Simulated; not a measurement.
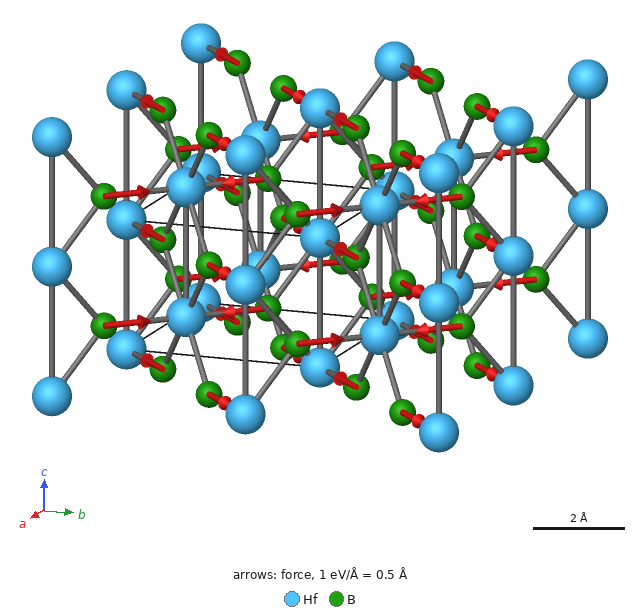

Starting geometry of solid HfB2 (built on the rutile_136 type) (coarse preliminary run) with the computed forces as red arrows. The picture is a ball-and-stick view of the cell of the calculation, repeated 2 × 2 × 2 with one cell outlined, seen slightly off an axis.

Case: rutile type (P4_2/mnm, No. 136).

These are results of an electronic-structure code, DFT PBE, scalar-relativistic, plane waves, PAW, not measurements.

Input
```yaml
crystal:
  lattice:
    - [4.5590723404, 0.0, 0.0]
    - [0.0, 4.5590723404, 0.0]
    - [0.0, 0.0, 2.9365030594]
  atoms:
    - { symbol: Hf, position: [0.0, 0.0, 0.0] }
    - { symbol: Hf, position: [0.5, 0.5, 0.5] }
    - { symbol: B, position: [0.306, 0.306, 0.0] }
    - { symbol: B, position: [0.194, 0.806, 0.5] }
    - { symbol: B, position: [0.694, 0.694, 0.0] }
    - { symbol: B, position: [0.806, 0.194, 0.5] }
basis:
  ecutwfc: 420
kpoints:
  mp_grid: { grid: [4, 4, 6] }
hamiltonian:
  xc: pbe
scf:
  occupations: { method: gaussian, width: 0.1 }
  lower_state_search: "off"
output:
  forces: true
  stress: true
  eigenvalues: true
relax:
  adjacent_minimum: "off"
  f_tol: 0.04
  max_steps: 70
  cell: { stress_tol: 0.4 }
```

Command:
```bash
dft run input.yaml --threads 1 --pin off --max-ram 2560MiB --backend cpu --events-out ev --progress --plain --runs-dir out
```

Is this structure relaxed? If not, where do the atoms go?

It isn't relaxed: the largest force vector, on B atoms, is 2.28 eV/Å. Measured relative to the changing cell, the final displacements run against the starting forces (cosine between the two patterns −1.00). Over 17 accepted moves (20 points after the start) the energy falls by 2693 meV per atom. Largest force component: 1.6 eV/Å at the start, 0.0034 eV/Å at the end. The pressure goes from 102.51 to −0.03 GPa. At 3 points the geometry stayed and the basis and grid were re-selected for the new cell (energy shift of 205 meV per atom at most each time). The largest moves relative to the cell, 0.42 Å, are those of B3, B4, B5 and B6. B4 goes along [−1 1 0]. Hf stays in place. The drawn cell changes as follows: a = b 4.559 → 4.297 Å (−5.8 %), c 2.937 → 4.648 Å (+58.3 %); the volume changes by +40.6 %. Near-neighbour distances that change, for instance: Hf1–Hf1 2.937 → 4.648 Å, B3–B5 2.502 → 1.526 Å, Hf1–B4 1.929 → 2.446 Å, Hf1–B3 1.973 → 2.275 Å. New bonds form: B3–B5 (2.50 → 1.53 Å), B4–B6 (2.50 → 1.53 Å). Bond angles that change, for instance: B4–Hf1–B4 99.1° → 143.7°, Hf2–B3–Hf2 99.1° → 143.7°, Hf1–B3–Hf2 130.4° → 108.2°. The space group stays P4_2/mnm (No. 136). The run took roughly 3 core-minutes on a shared host.
